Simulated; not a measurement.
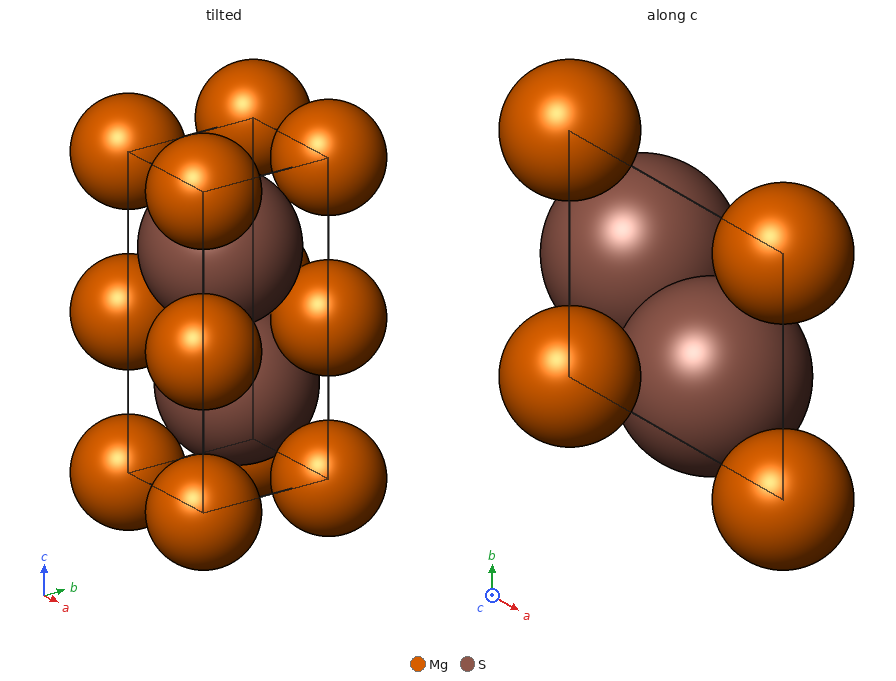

The image is a space-filling drawing of a crystal, viewed slightly off an axis and along the c axis. Lines trace the edges of the conventional unit cell.

MgS, nickel arsenide (NiAs) type, space group P6_3/mmc (No. 194), a = 3.645 Å, b = 3.645 Å, c = 5.918 Å, α = 90.00°, β = 90.00°, γ = 120.00°. The initial geometry was a structure type filled with these elements by a generator (whether the compound takes this form wasn't checked). The cell was then strained or its atoms displaced on purpose. A calculation with the program used it as input.

This one geometry was computed with an electronic-structure code (DFT, plane waves, PAW) at three levels of theory: PBE, HSE06 and r2SCAN. It was relaxed with r2SCAN and then strained.

Which level gives the highest pressure at this volume, and what does that say about its equilibrium volume?

Answer. Highest: PBE (4.6 GPa), which points to the largest equilibrium volume. Lowest, with the smallest volume: HSE06 (3.0 GPa) and r2SCAN (3.4 GPa). Levels within 0.5 GPa of each other can't be told apart.

How does the band gap change with the level of theory?

Answer. PBE: a gap of 3.54 eV, indirect; r2SCAN: a gap of 4.20 eV, indirect; HSE06: a gap of 4.59 eV, indirect.

Collect the results in a table.

Answer.
| level | cutoff (eV) | k-mesh of the run's cell | gap (eV) | pressure (GPa) |
| --- | --- | --- | --- | --- |
| PBE | 420 | 12×12×4 | 3.54 | 4.6 |
| HSE06 | 420 | 6×6×4 | 4.59 | 3.0 |
| r2SCAN | 500 | 12×12×4 | 4.20 | 3.4 |

Gaps are taken on the k-mesh, the band path or extra points of each run.

Wall time of the runs with 4 atoms in the input: PBE single point, 2.8 s; r2SCAN single point, 5.8 s; HSE06 single point, 62 s. They ran on 4 threads of Arm Neoverse N1. Launch command: `dft run input.yaml --threads 4 --pin off --max-ram 3686MiB --backend cpu --events-out ev --progress --plain --runs-dir out`. The times give a sense of scale, and aren't a controlled comparison. The hosts were shared with other jobs. The program was a development build.
